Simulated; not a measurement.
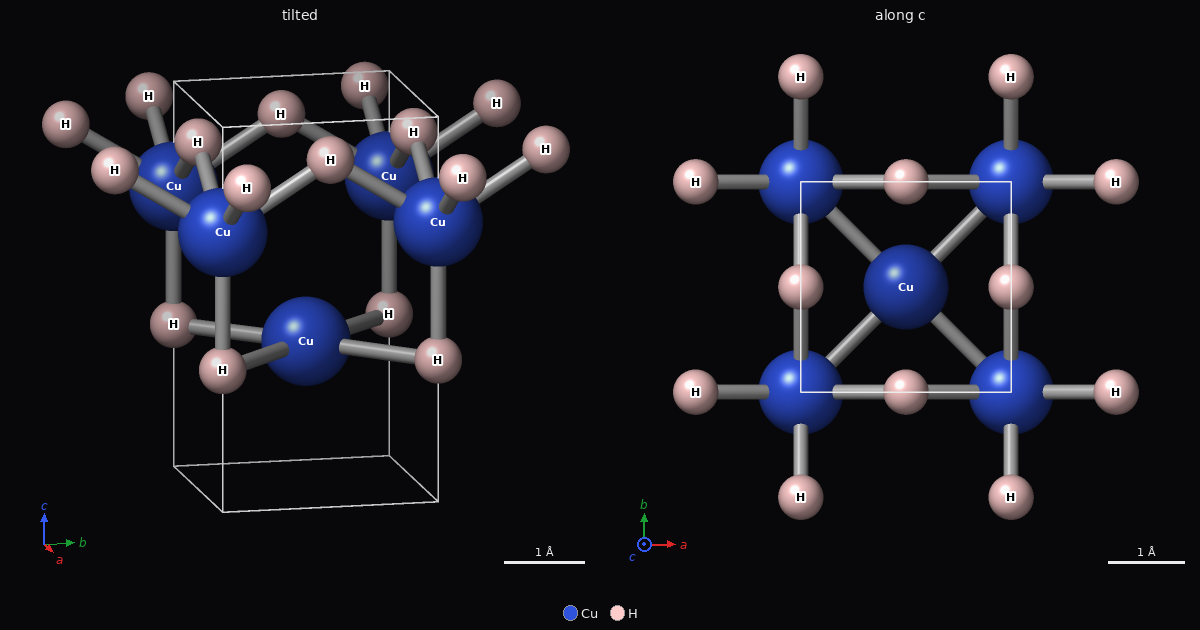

Ball-and-stick model, viewed slightly off an axis and along the c axis. Lines trace the edges of the conventional unit cell. Some neighbours outside the box are added. Cell: a = 2.78 Å, b = 2.78 Å, c = 4.96 Å, α = 90.00°, β = 90.00°, γ = 90.00°.

Its origin is a structure type filled with these elements by a generator (whether the compound takes this form wasn't checked). Earlier steps of the study may have refined or changed the cell and positions. It was run through an electronic-structure code as a DFT input.

**What structure is drawn here?**

The formula is Cu2H3. It belongs to space group P4mm (No. 99) and has a primitive tetragonal lattice. With Z = 1, the cell contains 2 Cu, 3 H. Cu takes two kinds of site: 1a with five H at about 1.6 to 1.8 Å; 1b with four H in a square planar arrangement at about 2.0 Å. H takes two kinds of site: 2c with two Cu in a bent arrangement at about 1.6 Å; 1a with five Cu in a distorted square pyramidal arrangement at about 1.8 to 2.0 Å. Some metal-metal contacts may not be counted. The contacts within bonding distance build Cu2H3 layers parallel to (001).

Computational set-up: unnamed code, DFT PBE, scalar-relativistic, plane waves, PAW, plane waves up to 420 eV, 14×14×8 k-mesh, Gaussian smearing of 0.1 eV, no spin polarisation.

**Predict the gap.**

No gap: in this calculation bands cross the Fermi level.

**What net charge does each kind of atom have (Bader)?**

Cu +0.30 to +0.35 e; H -0.29 to -0.18 e.

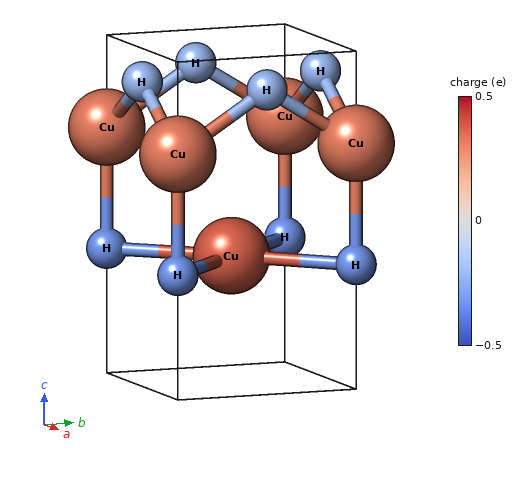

The atoms coloured by those charges. The run's cell of 5 atoms is drawn.

**Do the forces and the stress vanish for this geometry?**

Yes. All forces vanish to within 0.01 eV/Å. The pressure is 0.0 GPa, close to zero.

Run time: the PBE single point behind this (5 atoms in its input) needed 78 s of wall time on one thread of Arm Neoverse V2, with a peak memory of 0.46 GiB. Launch command: `dft run input.yaml --threads 1 --pin off --max-ram 2560MiB --backend cpu --events-out ev --progress --plain --runs-dir out`. The host was shared, and the program was a development build.
